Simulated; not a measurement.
The calculation's input:

```
crystal:
  lattice:
    - [-3.4e-05, 0.004303, -6.836001]
    - [4.108884, 7.237087, -0.004544]
    - [4.108786, -7.237029, 0.004587]
  atoms:
    - { symbol: Be, position: [0.0013860852, 0.1714612154, 0.3361069598] }
    - { symbol: Be, position: [0.0013851029, 0.6633265532, 0.8279687939] }
    - { symbol: Be, position: [0.5013963155, 0.3373478105, 0.6620725473] }
    - { symbol: Be, position: [0.499180161, 0.3278040676, 0.1709899448] }
    - { symbol: Be, position: [0.4991861546, 0.8284154237, 0.6716069342] }
    - { symbol: Mg, position: [0.9927108472, 0.170015694, 0.829314251] }
    - { symbol: Zn, position: [0.4982777042, 0.8372682663, 0.1621621009] }
    - { symbol: Cd, position: [0.9915678996, 0.665476549, 0.3338483749] }
    - { symbol: Te, position: [0.6389127858, 0.1813122891, 0.3409866911] }
    - { symbol: Te, position: [0.591302656, 0.1678979539, 0.8315097784] }
    - { symbol: Te, position: [0.5891333185, 0.6598919757, 0.3395155932] }
    - { symbol: Te, position: [0.6389127312, 0.6584358895, 0.818115059] }
    - { symbol: Te, position: [0.139859144, 0.345821812, 0.6536080589] }
    - { symbol: Te, position: [0.1457777446, 0.3124331967, 0.176671415] }
    - { symbol: Te, position: [0.1457801522, 0.822672671, 0.6869071123] }
    - { symbol: Te, position: [0.113626962, 0.8464068384, 0.1530202516] }
basis:
  ecutwfc: 420
kpoints:
  mp_grid: { grid: [4, 3, 3] }
hamiltonian:
  xc: pbesol
scf:
  occupations: { method: gaussian, width: 0.02 }
  n_extra_bands: 8
output:
  forces: true
  stress: true
  eigenvalues: true
  populations: true
  dos:
    method: { smearing: { sigma: 0.1, scheme: gaussian } }
    projected: true
    de: 0.02
  write_density: true
  write_potential: true
  elf: true
  volumetric_format: npy
```

Run with:

```sh
dft run input.yaml --threads 4 --pin off --max-ram 9216MiB --backend cpu --events-out ev --progress --plain --runs-dir out
```

Below, planes, directions and counts refer to the conventional cell (a = 14.47 Å, b = 8.22 Å, c = 6.84 Å, α = 90.00°, β = 90.07°, γ = 90.00°).

Space group Cm (the run itself found P1); a generated structure, not necessarily the stable one.

Level of theory: DFT PBEsol, scalar-relativistic, plane waves, PAW.

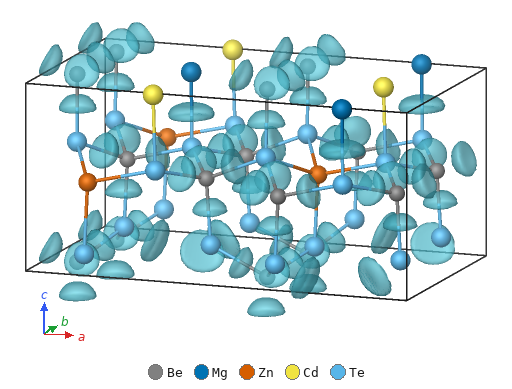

MgBe₅ZnCdTe₈. Isosurface of the ELF at 0.75 (cyan), seen slightly off an axis. Core shells and regions of very low density are left out. Sticks mark near contacts.

In a PAW calculation such maps are meaningful between the atoms, not at the nuclei.

Identify the bonds, lone pairs and shells in this picture.

The ELF exceeds this value in 40 regions between bonded Be–Te atoms (shared pairs) and eight lobes of the valence shell of Te pointing towards Mg (polar bonds), counted in one cell of 32 atoms. Any copies at cell faces, edges or corners count once.

Values along some short contacts:
Be–Te (2.39 Å): the ELF peaks at about 0.90 between the atoms: a shared electron pair. Zn–Te (2.63 Å): the ELF peaks at about 0.70 between the atoms.

Metal or insulator at this level of theory?

It is gapped, with a Kohn–Sham gap of 1.6 eV at the computed k-points, an upper bound to the gap of this method.

The PBEsol single point behind this (16 atoms in its input) needed 19 s (wall time) on 4 threads of Intel Xeon 6975P-C (Granite Rapids), with a peak memory of 1.6 GiB. The host was shared with other jobs. The program was a development build.
